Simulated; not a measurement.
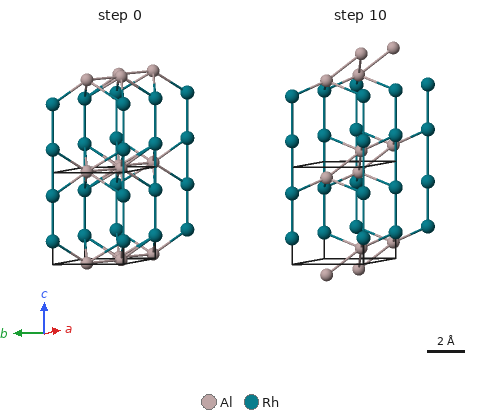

The structure of crystalline AlRh (a generated structure, set up in P-3m1) (coarse preliminary run) before (left) and after (right) a relaxation, at one scale.

Style: ball-and-stick. Shown: the cell of the calculation, repeated 2 × 1 × 2 with one cell outlined, from a free direction.

The calculation used DFT PBE, scalar-relativistic, plane waves, PAW.

Input
```yaml
crystal:
  lattice:
    - [3.90498029, 0.0, 0.0]
    - [-1.95249014, 3.38181213, 0.0]
    - [0.0, 0.0, 5.0694643]
  atoms:
    - { symbol: Al, position: [0.33333333, 0.66666667, 0.99319197] }
    - { symbol: Al, position: [0.66666667, 0.33333333, 0.00680803] }
    - { symbol: Rh, position: [0.0, 0.0, 0.74807825] }
    - { symbol: Rh, position: [0.0, 0.0, 0.25192175] }
basis:
  ecutwfc: 420
kpoints:
  mp_grid: { grid: [6, 6, 4] }
hamiltonian:
  xc: pbe
scf:
  occupations: { method: gaussian, width: 0.1 }
  lower_state_search: "off"
output:
  forces: true
  stress: true
  eigenvalues: true
relax:
  adjacent_minimum: "off"
  f_tol: 0.04
  max_steps: 70
  cell: { stress_tol: 0.4 }
```

Launched with:
```bash
dft run input.yaml --threads 1 --pin off --max-ram 2560MiB --backend cpu --events-out ev --progress --plain --runs-dir out
```

Q: Summarise the run.

A: The largest moves relative to the cell, 0.65 Å, are those of Al1 and Al2. Al2 goes along +c. By element the largest moves are Al 0.65 Å, Rh 0.09 Å. The volume changes by +7.9 %, with a = b 3.905 → 3.941 Å (+0.9 %), c 5.069 → 5.373 Å (+6.0 %). Near-neighbour distances that change, for instance: Al1–Rh4 2.608 → 3.120 Å, Al1–Al2 2.256 → 2.660 Å, Rh3–Rh4 2.554 → 2.890 Å, Al1–Rh3 2.574 → 2.397 Å. Among the angles between lasting bonds that change: Al2–Al1–Al2 119.9° → 95.6°, Al2–Al1–Rh3 152.9° → 167.2°, Rh3–Al1–Rh3 98.7° → 110.6°. The space group stays P-3m1 (No. 164). The energy falls by 301 meV per atom in 9 accepted moves (10 points after the start). Largest force component: 2.4 eV/Å at the start, 0.024 eV/Å at the end. The pressure goes from 13.99 to 0.01 GPa. The SCF was repeated once at an unchanged geometry on a basis and grid sized afresh for the cell, which shifted the energy by 0.8 meV per atom at most.

The PBE cell relaxation behind this (4 atoms in its input) took 26 s of wall time on one thread of Intel Xeon Platinum 8259CL (Skylake/Cascade Lake), with a peak memory of 0.42 GiB. The host was shared, so the time is rough. The program was a development build.
